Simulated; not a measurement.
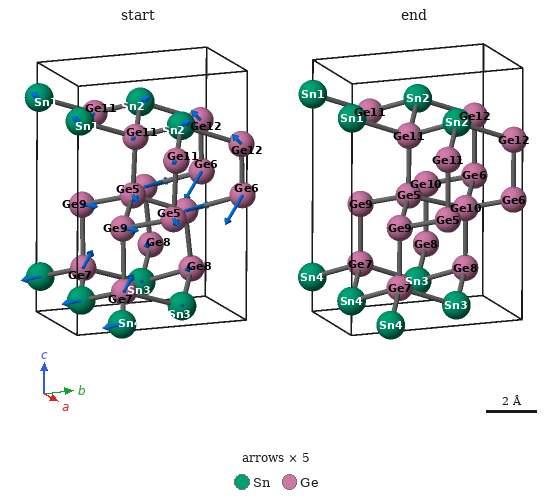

The structure of solid SnGe2 (a generated structure, set up in P1) (coarse preliminary run) before (left) and after (right) a relaxation, at one scale. The blue arrows give the displacements (the part carried along by the change of the cell is left out), magnified 5 times.

The picture is a ball-and-stick view of the cell of the calculation, repeated 2 × 1 × 1 with one cell outlined, seen slightly off an axis.

Level of theory: DFT PBE, scalar-relativistic, plane waves, PAW. Set-up: plane-wave cutoff 420 eV; k-point mesh 6 × 4 × 2; occupations gaussian; smearing width 0.2 eV; no spin polarisation; cell and atoms relaxed; force threshold 0.025 eV/Å; at most 60 steps.

Summarise the run.

The run was cut off at its time limit before the program reported convergence, but its last step already meets the force threshold: the largest component is 0.0064 eV/Å against 0.025 eV/Å. The pressure is within 0.01 GPa of its target. After 4 geometry steps the energy has fallen by 153 meV per atom. The largest force component goes from 3.6 to 0.0064 eV/Å. Pressure: 2.09 GPa at the start and 0.00 GPa at the end. The largest move relative to the cell is that of Ge6, 0.30 Å along [1 −1 −1]. By element the largest moves are Ge 0.30 Å, Sn 0.17 Å. The volume changes by −0.1 %, with a 4.399 → 4.307 Å (−2.1 %), b 7.355 → 7.438 Å (+1.1 %), c 10.422 → 10.511 Å (+0.9 %), β 89.3° → 90.0°, γ 89.1° → 90.0°. Near-neighbour distances that change, for instance: Ge6–Ge10 3.048 → 2.592 Å, Ge6–Ge12 2.183 → 2.498 Å, Sn4–Ge7 2.393 → 2.658 Å, Ge5–Ge10 2.357 → 2.593 Å. Among the angles between lasting bonds that change: Ge7–Sn4–Ge7 121.5° → 108.3°, Sn4–Ge7–Sn4 121.5° → 108.3°, Ge5–Ge10–Ge8 116.9° → 106.6°. Within 0.06 Å the space group is P1 at the start and P-3m1 at the end; at a tighter tolerance it can be lower.

Cost: the PBE cell relaxation behind this (12 atoms in its input) was stopped at its time limit after 5.6 min of wall time on one thread of Intel Xeon Platinum 8488C (Sapphire Rapids), with a peak memory of 1 GiB. Command: `dft run input.yaml --threads 1 --pin off --max-ram 2560MiB --backend cpu --events-out ev --progress --plain --runs-dir out`. The host was shared, and the program was a development build.
